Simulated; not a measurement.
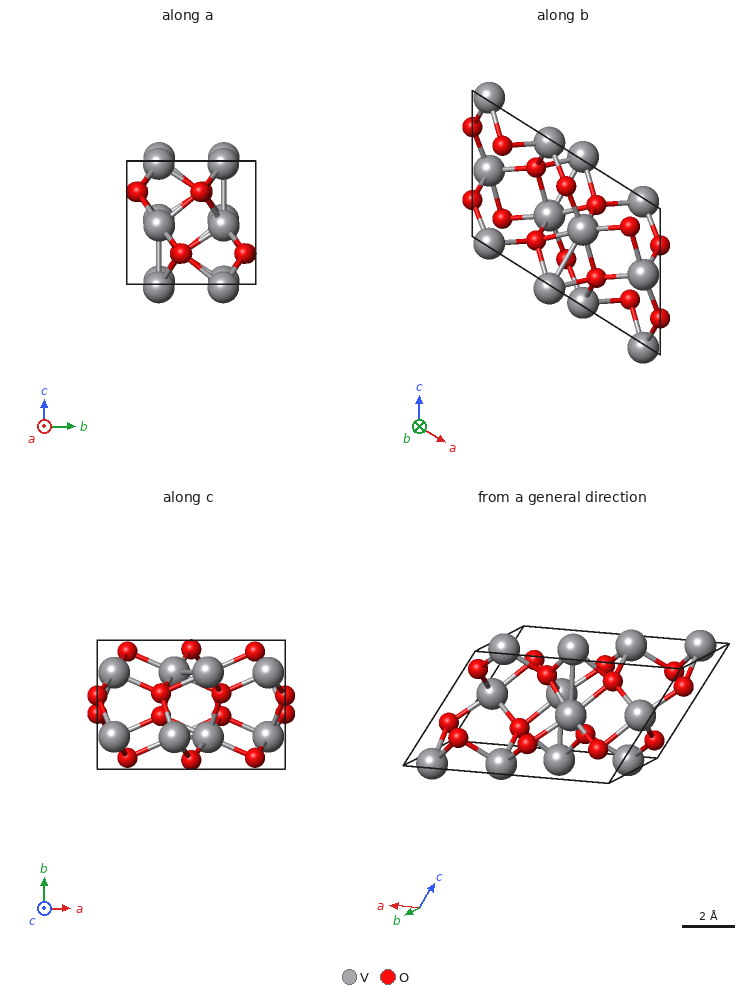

Ball-and-stick drawing of the structure, looking along the a axis, along the b axis, along the c axis and from a general direction. The frame is the conventional unit cell; atoms at its boundary are shown with their periodic copies.

Question: What is the chemical formula?

Answer: V2O3. The cell holds 8 V, 12 O, counting shared atoms by their share.

Question: To which lattice type does it belong?

Answer: Base-centred monoclinic.

Question: Which of the 230 space groups is it?

Answer: C2/c (No. 15), with V on 8f, O on 8f and O on 4e.

The initial geometry was a structure as deposited in the Crystallography Open Database. The cell was then strained or its atoms displaced on purpose. The atoms were relaxed in a fixed cell with DFT, PBE, plane-wave PAW, scalar-relativistic.

At this level of theory the cell isn't at rest (stretched, at -11 GPa), so its distances can differ from those at equilibrium, the more so the softer the solid.

Run time: the run behind this (10 atoms in its input) took 94 s (wall time) on 4 threads of Intel Xeon Platinum 8488C (Sapphire Rapids), with a peak memory of 2 GiB. The host was shared, and the program was a development build.
